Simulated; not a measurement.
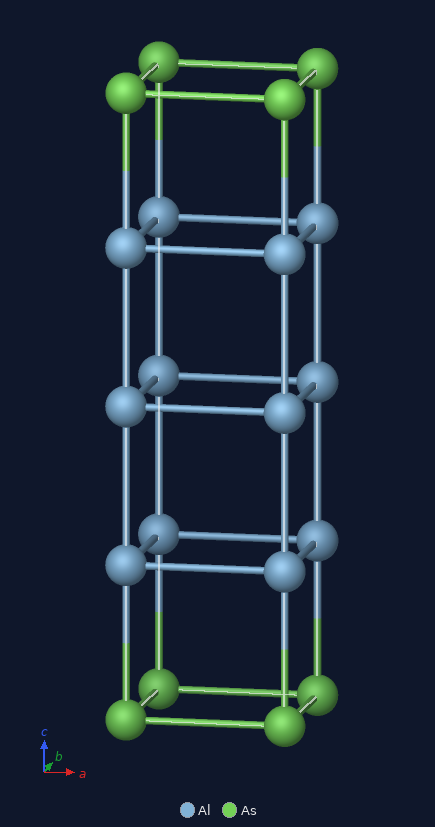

Drawn in the ball-and-stick manner and seen slightly off an axis. The edges of the conventional unit cell are marked. Cell: a = 2.73 Å, b = 2.73 Å, c = 10.78 Å, α = 90.00°, β = 90.00°, γ = 90.00°.

Origin of the cell: a random cell made by a generator, so it need not be a real form of the compound. Earlier steps of the study may have refined or changed the cell and positions. The program was used for an electronic-structure calculation on it.

Characterise what is shown.

The material is Al3As. It takes space group P4/mmm (No. 123) on a primitive tetragonal lattice. One cell contains 3 Al, 1 As, 4 atoms in all. Neighbours within bonding distance: Al 6 and As 6.

Theory: DFT PBE, scalar-relativistic, plane waves, PAW. Numerical settings: plane-wave cutoff 420 eV, Brillouin-zone sampling on a 16×16×6 mesh, Gaussian smearing of 0.1 eV, no spin polarisation.

Is it conducting or gapped at this level?

No gap: in this calculation bands cross the Fermi level.

What does a Bader analysis give?

Al +0.01 to +0.26 e; As -0.53 e.

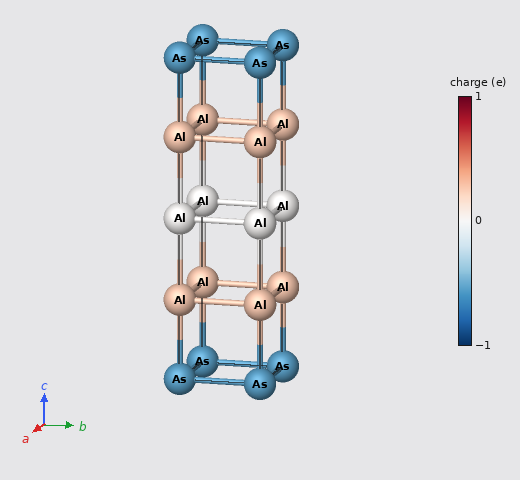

The atoms coloured by those charges. The run's cell of 4 atoms is drawn.

Has the structure come to rest?

Yes. All forces vanish to within 0.01 eV/Å. The pressure is 0.0 GPa, close to zero.

The PBE single point behind this (4 atoms in its input) took 54 s of wall time on one thread of Arm Neoverse V2, with a peak memory of 0.61 GiB. The command was `dft run input.yaml --threads 1 --pin off --max-ram 2560MiB --backend cpu --events-out ev --progress --plain --runs-dir out`. The host was shared, so the time is rough. The program was a development build.
